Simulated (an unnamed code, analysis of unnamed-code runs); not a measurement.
**A defect in a sheet: Sb_P in monolayer P**

Question: what does Sb_P cost in monolayer P, which spin state does it take, and where do its states lie against the vacuum level? Model: a cell of 48 host atoms with 1 P taken out and 1 Sb put in, with vacuum above and below.

Calculated with the unnamed code; plane-wave PAW DFT, PBEsol and HSE06; supercells relaxed in a periodic cell with vacuum, the primitive cell and the final single points with the Coulomb interaction cut along the normal.

## (1) The starting structure

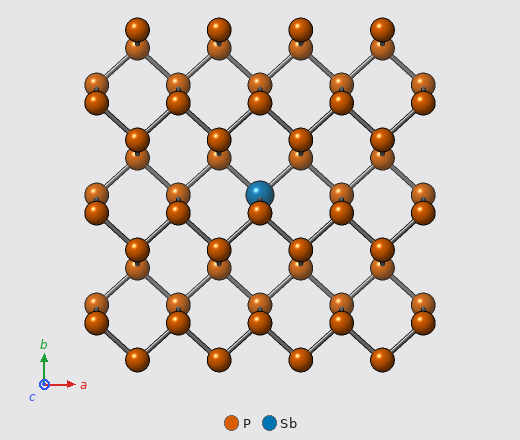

The starting structure, seen from above (phosphorus orange, antimony blue). Some periodic images of atoms are drawn too.

The cell holds 48 atoms: 47 P and 1 Sb. Its edges and angles: a = 13.140 Å, b = 13.280 Å, c = 31.000 Å, α = 90.0°, β = 90.0°, γ = 90.0°. It derives from P (P monolayer (from Cmce)), repeated 4×3×1. Vacuum lies along c. Nearest the centre at fractional (0.500, 0.387, 0.466): Sb30 at 0.01 Å, P20 at 2.22 Å, P32 at 2.22 Å, P29 at 2.24 Å, P18 at 3.29 Å, P42 at 3.29 Å, P28 at 3.36 Å, P16 at 3.36 Å.

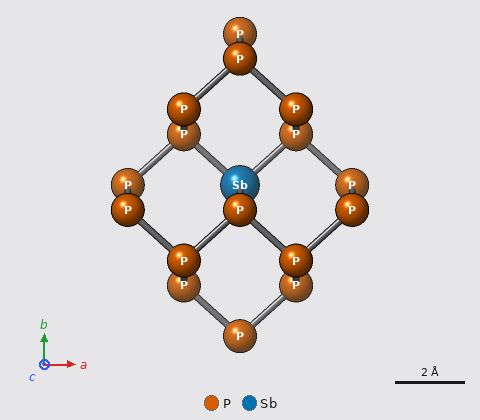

The atoms within 5 Å of the centre.

Structure file:

```xyz
48
Lattice="13.1404 0.0000 0.0000 0.0000 13.2797 0.0000 0.0000 0.0000 31.0000" Properties=species:S:1:pos:R:3
P     0.0000   -0.0070   16.5583
P     0.0000    0.7213   14.4417
P     1.6426    2.9346   16.5583
P     1.6426    2.2062   14.4417
P     0.0000    4.4195   16.5583
P     0.0000    5.1479   14.4417
P     1.6426    7.3612   16.5583
P     1.6426    6.6328   14.4417
P     0.0000    8.8461   16.5583
P     0.0000    9.5744   14.4417
P     1.6426   11.7877   16.5583
P     1.6426   11.0594   14.4417
P     3.2851   -0.0070   16.5583
P     3.2851    0.7213   14.4417
P     4.9277    2.9346   16.5583
P     4.9277    2.2062   14.4417
P     3.2851    4.4195   16.5583
P     3.2851    5.1479   14.4417
P     4.9277    7.3612   16.5583
P     4.9277    6.6328   14.4417
P     3.2851    8.8461   16.5583
P     3.2851    9.5744   14.4417
P     4.9277   11.7877   16.5583
P     4.9277   11.0594   14.4417
P     6.5702   -0.0070   16.5583
P     6.5702    0.7213   14.4417
P     8.2128    2.9346   16.5583
P     8.2128    2.2062   14.4417
P     6.5702    4.4195   16.5583
Sb    6.5702    5.1479   14.4417
P     8.2128    7.3612   16.5583
P     8.2128    6.6328   14.4417
P     6.5702    8.8461   16.5583
P     6.5702    9.5744   14.4417
P     8.2128   11.7877   16.5583
P     8.2128   11.0594   14.4417
P     9.8553   -0.0070   16.5583
P     9.8553    0.7213   14.4417
P    11.4979    2.9346   16.5583
P    11.4979    2.2062   14.4417
P     9.8553    4.4195   16.5583
P     9.8553    5.1479   14.4417
P    11.4979    7.3612   16.5583
P    11.4979    6.6328   14.4417
P     9.8553    8.8461   16.5583
P     9.8553    9.5744   14.4417
P    11.4979   11.7877   16.5583
P    11.4979   11.0594   14.4417
```

The cell's shortest repeat is 13.1 Å.

## (2) The perfect sheet

One layer is cut from the bulk crystal and relaxed, atoms and in-plane cell, with the Coulomb interaction cut along the normal so that the layer doesn't feel its images.

cell/input.yaml

```yaml
crystal:
  lattice:
    - [3.3164, 0.0, 0.0]
    - [0.0, 4.3793, 0.0]
    - [0.0, 0.0, 26.130768]
  atoms:
    - { symbol: P, position: [0.0, 0.0, 0.5407712] }
    - { symbol: P, position: [0.0, 0.16136, 0.4592288] }
    - { symbol: P, position: [0.5, 0.66136, 0.5407712] }
    - { symbol: P, position: [0.5, 0.5, 0.4592288] }
  periodic: [true, true, false]
basis:
  ecutwfc: 420
  xc_grid: 2
hamiltonian:
  xc: pbesol
kpoints:
  mp_grid: { grid: [10, 8, 1] }
scf:
  occupations: { method: fermi_dirac, width: 0.02 }
  max_iter: 100
relax:
  f_tol: 0.005
  max_steps: 60
  cell: {}
output:
  forces: true
checkpoint:
  write: "../cell.run"
  compress: false
  write_wavefunctions: false
  write_every: 100000
```

Command:

```
> dft run input.yaml --threads 4 --pin off --max-ram 9420MiB --backend cpu --events-out ev --progress --plain --runs-dir out
```

Numbers of over 12 decimals in the logs are rounded to 6 here.

What it wrote:

```text
[... repeated set-up lines and file paths are left out, and long positions are rounded to six places ...]
Warning: crystal.periodic: the lattice vector that does not repeat stood 0.000° off the slab's normal, 26.131 Å along it as the deck builds it. [...]
crystal.periodic: the lattice vector that does not repeat stood 0.000° off the slab's normal, 26.131 Å along it as the deck builds it. [...]
Engine: dft, aarch64-unknown-linux-gnu
Pseudopotentials: kind: paw
Pseudopotential: P, paw, valence charge 5, recommended cutoff 420 eV (normal), P.paw
Functional definition: PBEsol
  exchange = pbesol_x
  correlation = pbesol_c
Crystal: 4 atoms, lattice volume = 407.552 Å³
Basis set: ecut = 420 eV, 8013 PW (Γ), exchange–correlation on 48×60×384 points (8 copies of the dense FFT grid, shifted against one another)
Bands: 14, of which v1, the nominal top of the filled ones, is band 10 counted from 1 (9 counted from 0)
Symmetry: 8 space group operations
Space group: Pmna (ITA 53), of the structure as read, at distance tolerance 7.4e-5 Å
k-points: 30 of 80
Non-local potential: P, projectors of the file, l = 0: 2, l = 1: 2, l = 2: 2
PAW form: soft (Blöchl's): semilocal exchange-correlation on the pseudo side does not see the compensation charge
PAW frozen core: P, regenerated for the run's functional, and the local potential with it (the file was generated under x = pbe(κ = 0.804, μ = 0.219515), c = pbe(β = 0.066725))
PAW one-centre angular grid: P, 110 points (default); XC on 64 Gauss nodes
Initial density: superposition of atomic densities (neutral atoms: chi_scale 0, normalization atom), corrected by the library's trained network
Initial wavefunctions: pseudopotential atomic-orbital guess
Functional: x = pbesol(κ = 0.804, μ = 0.123457), c = pbesol(β = 0.046)
SCF iter   1: F=—  HF=-2959.926876 eV  |F-HF|=—  |Δ(HF+E_count)|=         —  Δρ=1.54e-3  dr2=1.11e-2  ethr=1.77e-3  ⟨swp⟩=13.5  Hψ=4611  notcnv=0
preconditioner: auto → Resta (q_TF=auto, 1.651 Å⁻¹)  ε∞=1.9  [insulator: Δε(μ)=0.627 eV  Ē_g=8.804 eV  σ=0.020 eV  W_gap=1.00  n_scr=28 (ndim 8)  ℏωp=8.2 eV  f_vac=0.761  D(μ)=0.00/eV (n_scr^D=0)  ε∞_Penn≈1.9  vacuum switching on, ρ_ref=5.6e-3 e/Å³]
SCF iter   2: F=—  HF=-2959.925092 eV  |F-HF|=—  |Δ(HF+E_count)|=   1.78e-3  Δρ=6.60e-4  dr2=1.58e-3  ethr=5.55e-5  ⟨swp⟩=3.8  Hψ=1335  notcnv=0
SCF iter   3: F=—  HF=-2959.925137 eV  |F-HF|=—  |Δ(HF+E_count)|=   4.49e-5  Δρ=1.29e-4  dr2=7.18e-5  ethr=7.89e-6  ⟨swp⟩=2.6  Hψ=814  notcnv=0
SCF iter   4: F=—  HF=-2959.925183 eV  |F-HF|=—  |Δ(HF+E_count)|=   4.56e-5  Δρ=3.48e-5  dr2=8.39e-6  ethr=3.59e-7  ⟨swp⟩=3.2  Hψ=901  notcnv=0
SCF iter   5: F=—  HF=-2959.925185 eV  |F-HF|=—  |Δ(HF+E_count)|=   2.59e-6  Δρ=1.11e-5  dr2=4.23e-7  ethr=4.20e-8  ⟨swp⟩=2.6  Hψ=768  notcnv=0
[...]
relax step   5: F+E_penalty+E_count = -2959.92940558 eV  Δ(F+E_penalty+E_count) = +1.479e-4 eV  max|allowed force component| = 4.117e-2 eV/Å  Δτ_max = 0.0026 Å  P = -0.174 N/m  Ω = 409.542 Å³  energy of the carried Pulay correction = -7.536e-5 eV  fix = [c, alpha, beta]  (5 SCF iters, dr2 threshold 2.79e-8 eV, rejected (line search))
[...]
relax step   7: F+E_penalty+E_count = -2959.92977579 eV  Δ(F+E_penalty+E_count) = -4.575e-5 eV  max|allowed force component| = 6.748e-4 eV/Å  Δτ_max = 0.0000 Å  P = +0.016 N/m  Ω = 408.063 Å³  fix = [c, alpha, beta]  reactions: c +0.000 N/m  stress off target by 3.37e-2 N/m on what of the cell is left free  SCF on the basis re-selected at this cell (its energy is not comparable with the rows above)  (6 SCF iters)
basis re-selected at this cell: Δ(F+E_penalty+E_count) = -4.575e-5 eV, ΔP = +0.001 N/m vs the last step (what re-selecting the basis moved, of the pressure what is left beyond the Pulay correction that the steps carried, after the strain that the cell walked [...]
SCF converged after 6 iterations
Free energy (F): -2959.929776 eV
Harris-Foulkes:  -2959.929776 eV  (|F-HF|=5.60e-10)
Internal energy: -2959.929776 eV  (E = F + TS)
E sigma→0 (E₀):  -2959.929776 eV
Fermi energy:    -4.588661 eV
--- Per-component energies (eV) ---
  E_band       = -223.792762
  E_kinetic    = 280.197355
  E_local      = -14270.969101  (includes V_loc(G=0)·N_el)
  E_nonlocal   = 136.512938
  E_hartree    = 6951.177314
  E_xc         = -242.935432
  E_vxc        = -241.276864  (∫ρ·V_xc dr)
  E_paw        = -2216.507028  (= ΣΔE_a)
  E_vpaw       = -30.611822  (= ΣTr[D̂ρ^β])
  E_aug_tail   = 0.000012  (compensation charges beyond the density's cutoff)
  E_ewald      = 6402.409781
  E_core_change = 0.184384  (= ΣΔE_core)
  E_smearing   = -0.000000  (= −TS)
  E_closure    = -0.000000  (closes the sum)
  Σ components = -2959.929776   (vs F -2959.929776, Δ=0.00e0)
--- Forces (eV/Å), atoms counted from 1 ---
  atom   1  P      0.00000000     0.00010989     0.00067477
  atom   2  P      0.00000000    -0.00010989    -0.00067477
  atom   3  P      0.00000000    -0.00010989     0.00067477
  atom   4  P      0.00000000     0.00010989    -0.00067477
  max |Σ_I F_I| component: 1.08e-19 eV/Å
--- 2D stress c σ (N/m, compression-positive) ---
       -0.001118       0.000000       0.000000
        0.000000       0.033671       0.000000
        0.000000       0.000000       0.000000
  P = ½ c Tr σ = 0.0163 N/m
--- Relaxed structure (6 steps of the walk, 5 accepted, 1 SCFs on fresh bases) ---
  F+E_penalty+E_count = -2959.92977579 eV   max|allowed force component| = 6.748e-4 eV/Å   (the final SCF, on the basis selected at the relaxed cell)
  cell:  # Å, volume = 408.0627 Å³
    - [3.285103, 0.0, 0.0]
    - [0.0, 4.426562, 0.0]
    - [0.0, 0.0, 28.061531]
  atoms:
    - { symbol: P, position: [0, -0.001592, 0.503310] }
    - { symbol: P, position: [0, 0.162952, 0.427885] }
    - { symbol: P, position: [0.5, 0.662952, 0.503310] }
    - { symbol: P, position: [0.5, 0.498408, 0.427885] }
```

It took 14 s on 4 threads of Arm Neoverse V2, shared host; peak memory 0.66 GiB; 53 s of CPU time.

The in-plane vectors went from 3.316 and 4.379 Å, as in the bulk, to 3.285 and 4.427 Å; the layer is 2.12 Å thick between its outer atoms.

## (3) Does the sheet stay flat and symmetric?

The defect-free supercell is relaxed from atoms displaced by 0.08 Å at random. A buckling or a charge-density wave of the sheet itself would otherwise be counted to the defect.

pristine.relax/input.yaml

```yaml
crystal:
  lattice:
    - [13.1404119007, 0.0, 0.0]
    - [0.0, 13.2796871632, 0.0]
    - [0.0, 0.0, 14.0]
  atoms:
    - { symbol: P, position: [0.0, -0.0005305297, 0.5755906197] }
    - { symbol: P, position: [0.0, 0.0543171963, 0.4244093803] }
    - { symbol: P, position: [0.125, 0.220983863, 0.5755906197] }
    - { symbol: P, position: [0.125, 0.166136137, 0.4244093803] }
[... 38 atom lines left out ...]
    - { symbol: P, position: [0.875, 0.5543171963, 0.5755906197] }
    - { symbol: P, position: [0.875, 0.4994694703, 0.4244093803] }
    - { symbol: P, position: [0.75, 0.666136137, 0.5755906197] }
    - { symbol: P, position: [0.75, 0.720983863, 0.4244093803] }
    - { symbol: P, position: [0.875, 0.8876505297, 0.5755906197] }
    - { symbol: P, position: [0.875, 0.8328028037, 0.4244093803] }
basis:
  ecutwfc: 420
  xc_grid: 2
hamiltonian:
  xc: pbesol
kpoints:
  mp_grid: { grid: [2, 2, 1] }
scf:
  occupations: { method: fermi_dirac, width: 0.01 }
  max_iter: 100
output:
  forces: true
relax:
  f_tol: 0.015
  max_steps: 100
  random_displacement: { amplitude: 0.08, seed: 6455 }
```

What it wrote:

```text
[...]
Crystal: 48 atoms, lattice volume = 2443.008 Å³
Basis set: ecut = 420 eV, 47705 PW (Γ), exchange–correlation on 180×180×192 points (8 copies of the dense FFT grid, shifted against one another)
Bands: 168, of which v1, the nominal top of the filled ones, is band 120 counted from 1 (119 counted from 0)
Symmetry: 1 space group operations
k-points: 4
[...]
SCF iter   1: F=—  HF=-35517.245805 eV  |F-HF|=—  |Δ(HF+E_count)|=         —  Δρ=2.23e-3  dr2=1.50e-1  ethr=1.77e-3  ⟨swp⟩=8.8  Hψ=3969  notcnv=0  defer=82
[...]
SCF iter   7: F=-35517.223141 eV  HF=-35517.223142 eV  |F-HF|=8.66e-7  |Δ(HF+E_count)|=   1.41e-5  Δρ=8.86e-6  dr2=5.62e-6  ethr=2.34e-9  ⟨swp⟩=5.0  Hψ=2340  notcnv=0
SCF 1 converged in 7 iterations: F = -35517.223141 eV  dr2 = 5.62e-6
[...]
atom  46  P      0.00134393     0.00391691     0.00336305
  atom  47  P      0.00238095    -0.00228505     0.00009740
  atom  48  P     -0.00323785    -0.00040934     0.00299834
  max |Σ_I F_I| component: 4.25e-5 eV/Å
--- Relaxed structure (4 steps of the walk, 4 accepted, 0 SCFs on fresh bases) ---
  F+E_penalty+E_count = -35519.11242826 eV   max|allowed force component| = 1.215e-2 eV/Å
  atoms:
    - { symbol: P, position: [-7.623745516258734e-5, -0.000242, 0.575734] }
    - { symbol: P, position: [-7.41563798113544e-5, 0.054288, 0.424527] }
    - { symbol: P, position: [0.124969, 0.221181, 0.575390] }
    - { symbol: P, position: [0.124950, 0.166173, 0.424356] }
    - { symbol: P, position: [-0.000103, 0.332963, 0.575146] }
    - { symbol: P, position: [-6.760520937541692e-5, 0.388025, 0.424110] }
    - { symbol: P, position: [0.125003, 0.554284, 0.575875] }
    - { symbol: P, position: [0.124982, 0.499860, 0.424589] }
[...]
- { symbol: P, position: [0.750040, 0.666164, 0.575999] }
    - { symbol: P, position: [0.749940, 0.720982, 0.424855] }
    - { symbol: P, position: [0.874937, 0.887848, 0.575783] }
    - { symbol: P, position: [0.874955, 0.832828, 0.424709] }
[key lines of the parts left out:]
SCF converged after 7 iterations
Free energy (F): -35519.112428 eV
Fermi energy:    -0.097554 eV
```

The job ended after 85 s (4 threads; peak memory 7.9 GiB; 5.3 min of CPU time).

A first try of the k-points missed the dense mesh's energy by 36 meV an atom, so the mesh was refined. At a 2×2×1 Γ-centred mesh the symmetric supercell lies within 1 meV an atom of the primitive cell's dense mesh.

It returns to the energy of the symmetric cell, so the symmetric sheet is kept as the host.

## (4) Band edges against the vacuum level

With the interaction cut along the normal, the potential far from the sheet is the zero of energy, so band edges and defect states of different cells share one scale, as long as a cell has no dipole along the normal.

host/input.yaml

```yaml
crystal:
  lattice:
    - [3.2851029752, 0.0, 0.0]
    - [0.0, 4.4265623877, 0.0]
    - [0.0, 0.0, 31.0]
  atoms:
    - { symbol: P, position: [0.0, -0.001591589, 0.5341376992] }
    - { symbol: P, position: [0.0, 0.162951589, 0.4658623008] }
    - { symbol: P, position: [0.5, 0.662951589, 0.5341376992] }
    - { symbol: P, position: [0.5, 0.498408411, 0.4658623008] }
  periodic: [true, true, false]
basis:
  ecutwfc: 420
  xc_grid: 2
hamiltonian:
  xc: pbesol
kpoints:
  mp_grid: { grid: [8, 6, 1] }
  band_path: { path: [VBM, CBM], npoints: 1 }
scf:
  occupations: { method: fixed }
  max_iter: 100
output:
  forces: true
  eigenvalues: true
  write_potential: true
  volumetric_format: npy
```

What it wrote:

```text
[...]
Crystal: 4 atoms, lattice volume = 450.793 Å³
Basis set: ecut = 420 eV, 8847 PW (Γ), exchange–correlation on 48×60×432 points (8 copies of the dense FFT grid, shifted against one another)
Bands: 14, of which v1, the nominal top of the filled ones, is band 10 counted from 1 (9 counted from 0)
Symmetry: 8 space group operations
[...]
k-points: 20 of 48
[...]
SCF iter   1: F=—  HF=-2959.926990 eV  |F-HF|=—  |Δ(HF+E_count)|=         —  Δρ=1.45e-3  dr2=1.09e-2  ethr=1.77e-3  ⟨swp⟩=7.5  Hψ=2121  notcnv=0  defer=38
[...]
SCF iter   6: F=-2959.926029 eV  HF=-2959.926029 eV  |F-HF|=4.00e-8  |Δ(HF+E_count)|=   7.41e-7  Δρ=2.03e-6  dr2=1.59e-8  ethr=5.00e-10  ⟨swp⟩=22.8  Hψ=3962  notcnv=0
SCF 1 converged in 6 iterations: F = -2959.926029 eV  dr2 = 1.59e-8
[...]
NSCF: frozen V_eff on 16 k-points
[...]
SCF converged after 6 iterations
Free energy (F): -2959.926029 eV
[...]
Internal energy: -2959.926029 eV  (E = F + TS)
E sigma→0 (E₀):  -2959.926029 eV
Fermi energy:    -4.935847 eV
[...]
--- Forces (eV/Å), atoms counted from 1 ---
  atom   1  P      0.00000000     0.00685147    -0.00992785
  atom   2  P     -0.00000000    -0.00685147     0.00992785
  atom   3  P     -0.00000000    -0.00685147    -0.00992785
  atom   4  P      0.00000000     0.00685147     0.00992785
  max |Σ_I F_I| component: 2.78e-17 eV/Å
--- Band table (eV; the first three rows and the last of 20) ---
[...]
[... further k-points left out ...]
```

Elapsed: 5.2 s, on 4 threads; peak memory 0.66 GiB.

The band edges were searched for over the zone, on the density of this mesh. The valence top lies 4.93 eV and the conduction bottom 4.25 eV below the vacuum level: a gap of 0.68 eV.

(Continued in part 2 of 3.)

[Logs are printed without paths, hosts, clocks, repeated set-up lines and the standing remarks that a program may print on its own settings, such as how far it seeks lower states.]

[Hosts, paths, dates, database ids (printed as entryN), source tags and the programs' standing remarks are cut or masked in the printed files.]

[Maps of the electrostatic potential energy from the unnamed code leave out the sawtooth potential of an applied field or a dipole correction, so their vacuum need not be flat.]
